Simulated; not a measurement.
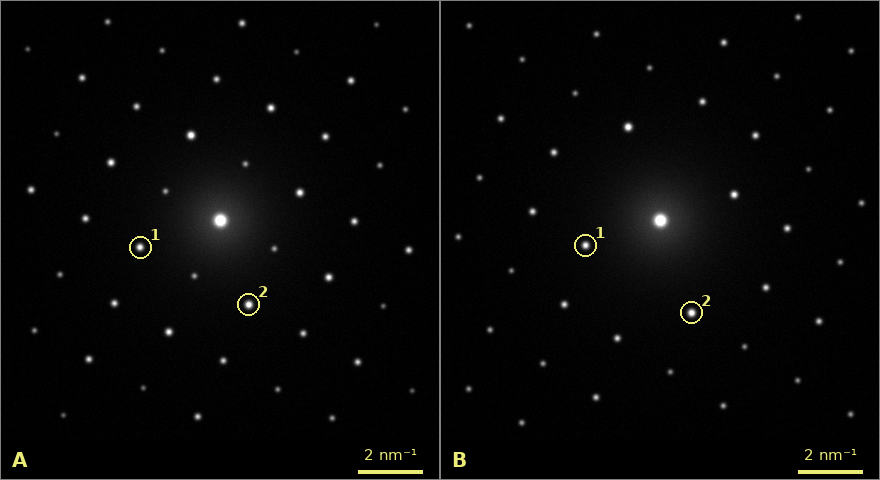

Kinematic electron diffraction patterns (200 kV, B = 0.5 Å², same scale) along [010] of the run's own cell, for the start and the end of one relaxation of HgS3 with DFT PBE, scalar-relativistic, plane waves, PAW. k mesh 6×6×6. The start is a generated model structure, and the relaxation ends in the nearest stationary point of its symmetry, not necessarily the ground state. Spot 1 is -1 0 1 and spot 2 is 1 0 1 in both.

Start structure:

```yaml
crystal:
  lattice:
    - [3.73204, 2.15470, 2.80148]
    - [-3.73204, 2.15470, 2.80148]
    - [0.00000, -4.30939, 2.80148]
  atoms:
    - { symbol: Hg, position: [0.50410, 0.50410, 0.50410] }
    - { symbol: S, position: [0.73270, 0.01253, 0.01253] }
    - { symbol: S, position: [0.01253, 0.73270, 0.01253] }
    - { symbol: S, position: [0.01253, 0.01253, 0.73270] }
```

Q: Which pattern belongs to the start structure, and which to the relaxed one?

A: A is the start: its cell gives d(1) = 3.732 Å, d(2) = 3.523 Å and an angle of 90.0°. B is the relaxed structure, with d(1) = 4.016 Å (+7.6 %), d(2) = 3.212 Å (-8.8 %) and 90.0°.

Q: Name reflections whose intensity changes strongly on relaxation.

A: 1 0 0 fades out of sight; 2 0 1 goes from 25 to 6.8 % of the strongest spot; 3 0 -1 goes from 33 to 9.7 % of the strongest spot; 2 0 0 goes from 57 to 31 % of the strongest spot.

Q: What did the relaxation do to the structure and the energy?

A: The volume changed by -0.2 % to 33.72 Å³ an atom; with the mean shift removed, the atoms moved by up to 0.42 Å relative to the cell; the space group stayed R3m (No. 160); the free energy fell by 9.8 meV an atom. Relaxed cell: a = 5.228 Å, b = 5.228 Å, c = 5.228 Å, α = 100.38°, β = 100.38°, γ = 100.38°.

Run time: the PBE cell relaxation behind this (4 atoms in its input) took 91 s (wall time) on one thread of Intel Xeon Platinum 8488C (Sapphire Rapids), with a peak memory of 0.41 GiB. Launch command: `dft run input.yaml --threads 1 --pin off --max-ram 2560MiB --backend cpu --events-out ev --progress --plain --runs-dir out`. The host was shared, so the time is rough. The program was a development build.
